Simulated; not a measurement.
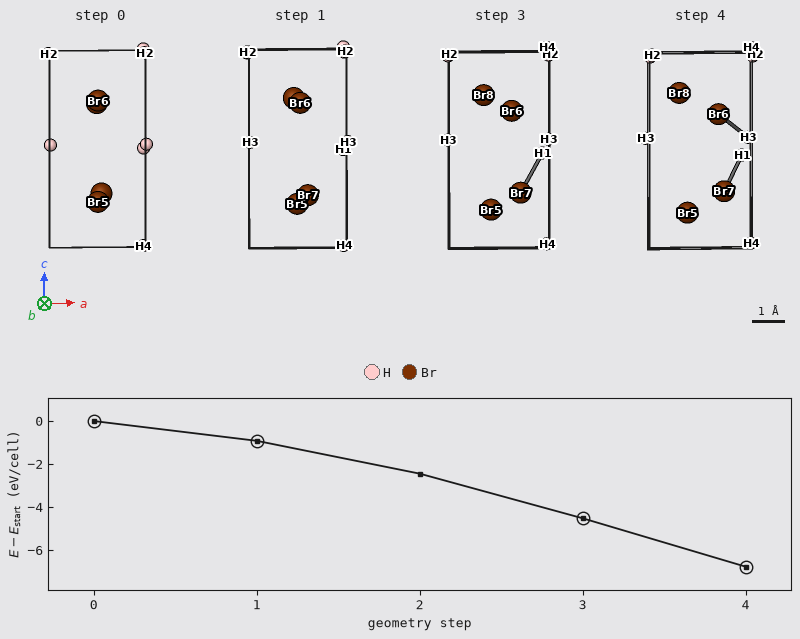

Frames of a relaxation of solid HBr (built on the caesium chloride_221 type) (coarse preliminary run), marked on the history of the run. The picture is a ball-and-stick view of the cell of the calculation, seen along the b axis.

All numbers below come from DFT PBE, scalar-relativistic, plane waves, PAW.

Input
```yaml
crystal:
  lattice:
    - [-0.0072451862, 0.014260748, 3.0793640428]
    - [5.9867063775, -0.0457634811, -0.0144903724]
    - [-0.0457634811, 6.3095835361, 0.0285214959]
  atoms:
    - { symbol: H, position: [0.9806959857, -0.0196586387, 0.5025120433] }
    - { symbol: H, position: [-0.0122635173, 0.0009589682, 0.9868326517] }
    - { symbol: H, position: [0.0098662051, 0.4826396679, 0.5216082297] }
    - { symbol: H, position: [-0.0231352539, 0.5228732707, 0.0061260612] }
    - { symbol: Br, position: [0.5052802983, 0.2488606054, 0.2307979103] }
    - { symbol: Br, position: [0.5054629338, 0.2519408187, 0.7456045641] }
    - { symbol: Br, position: [0.5415080421, 0.7681134021, 0.2736592762] }
    - { symbol: Br, position: [0.4925853063, 0.7442719056, 0.7328592636] }
basis:
  ecutwfc: 420
kpoints:
  mp_grid: { grid: [8, 4, 4] }
hamiltonian:
  xc: pbe
scf:
  occupations: { method: gaussian, width: 0.1 }
output:
  forces: true
  stress: true
  eigenvalues: true
relax:
  adjacent_minimum: "off"
  f_tol: 0.015
  max_steps: 120
  cell: { stress_tol: 0.15 }
```

Launched with:
```bash
dft run input.yaml --threads 1 --pin off --max-ram 2560MiB --backend cpu --events-out ev --progress --plain --runs-dir out
```

Describe the path.

The run was cut off at its time limit before the relaxation converged, so the last structure is only a point on the way. The largest move relative to the cell is that of Br8, 0.74 Å along [−3 0 1]. Largest moves by element: Br 0.74 Å, H 0.34 Å. Cell: a 3.079 → 3.287 Å (+6.7 %), b 5.987 → 5.870 Å (−2.0 %), c 6.310 → 6.276 Å (−0.5 %), α 90.9° → 92.0°, β 89.5° → 89.3°, γ 90.3° → 91.4°. Volume +4.0 %. Near-neighbour distances that change, for instance: H3–Br6 2.513 → 1.696 Å, H1–Br7 2.344 → 1.594 Å, Br7–Br8 2.906 → 3.478 Å, Br5–Br7 2.898 → 3.284 Å. New near contacts form: H1–Br7 (2.34 → 1.59 Å), H3–Br6 (2.51 → 1.70 Å). The space group stays P1 (No. 1). Over 4 geometry steps the energy falls by 6.766 eV per cell of the calculation. Largest force component: 0.94 eV/Å at the start, 1.8 eV/Å at the end. Pressure: 1.63 GPa at the start and 1.09 GPa at the end. From step 0 to 1: Br7 moves most (0.20 Å), volume +2.2 %, energy −0.919 eV per cell of the calculation. From step 1 to 3: Br atoms move most (0.39 Å), volume +0.8 %, energy −3.599 eV per cell of the calculation. From step 3 to 4: Br6 moves most (0.20 Å), volume +1.0 %, energy −2.248 eV per cell of the calculation.

| step | E − E(0), meV/atom | largest force component, eV/Å | pressure, GPa | volume, Å³/atom |
| --- | --- | --- | --- | --- |
| 0 | 0.00 | 0.9378 | 1.63 | 14.539 |
| 1 | -114.83 | 2.0929 | 0.66 | 14.853 |
| 2 | -305.51 | 1.9979 | -0.03 | 14.912 |
| 3 | -564.71 | 2.1411 | -0.12 | 14.972 |
| 4 | -845.70 | 1.7980 | 1.09 | 15.124 |

Run time: the PBE cell relaxation behind this (8 atoms in its input) was stopped at its time limit after 83 s of wall time on one thread of Intel Xeon Platinum 8375C (Ice Lake), with a peak memory of 0.48 GiB. The host was shared with other jobs. The program was a development build.
